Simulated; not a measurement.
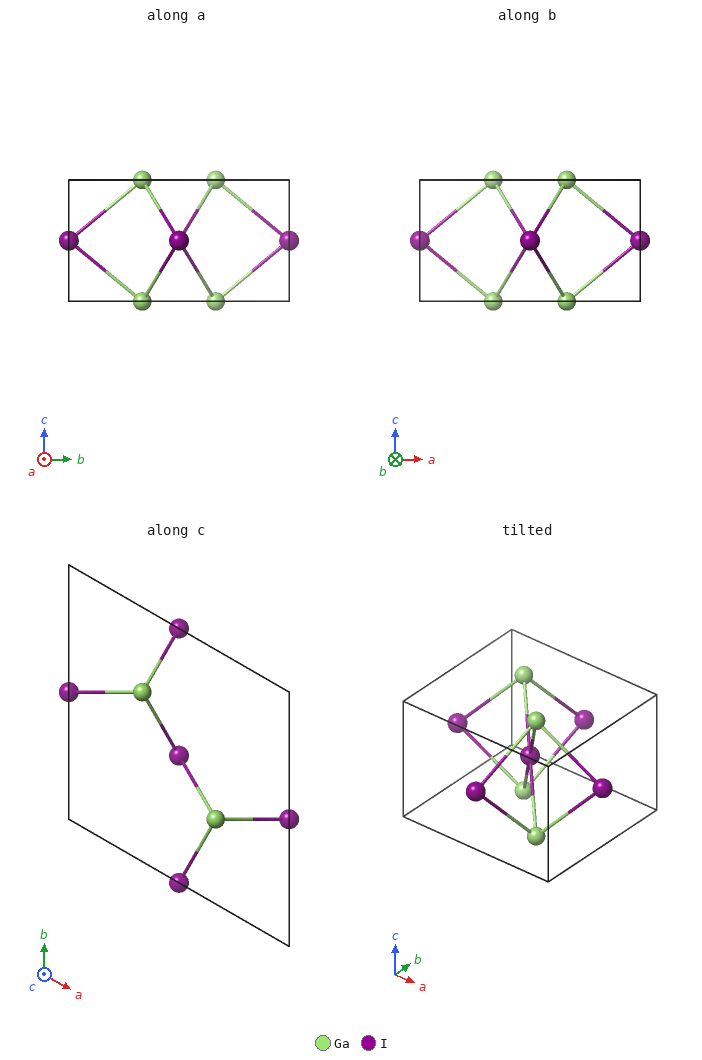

Shown here is a ball-and-stick view of the crystal, taken along the a axis, along the b axis, along the c axis and slightly off an axis. Atoms at the boundary of the conventional unit cell (the box) are drawn once for each face, edge or corner they touch.

Lattice parameters: a = 8.3043 Å, b = 8.3043 Å, c = 3.9644 Å, α = 90.000°, β = 90.000°, γ = 120.000°.

Q: Put the structure into a CIF with its space group and independent sites.

A:
```cif
data_structure
_symmetry_space_group_name_H-M 'P 6/m m m'
_symmetry_Int_Tables_number 191
_cell_length_a 8.3043
_cell_length_b 8.3043
_cell_length_c 3.9644
_cell_angle_alpha 90.000
_cell_angle_beta 90.000
_cell_angle_gamma 120.000
_cell_volume 236.76
loop_
_atom_site_label
_atom_site_type_symbol
_atom_site_symmetry_multiplicity
_atom_site_Wyckoff_symbol
_atom_site_fract_x
_atom_site_fract_y
_atom_site_fract_z
_atom_site_occupancy
Ga1 Ga 2 c 0.6667 0.3333 0.0000 1
I1 I 3 g 0.5000 0.0000 0.5000 1
```

The structure was taken from a random cell made by a generator, so it need not be a real form of the compound. It is drawn as it came out of a relaxation with DFT PBE, scalar-relativistic, plane waves, PAW.

The PBE cell relaxation behind this (5 atoms in its input) took 85 s (wall time) on one thread of AMD EPYC 7R43 (Zen 3), with a peak memory of 0.73 GiB. Command: `dft run input.yaml --threads 1 --pin off --max-ram 2560MiB --backend cpu --events-out ev --progress --plain --runs-dir out`. The host was shared with other jobs. The program was a development build.
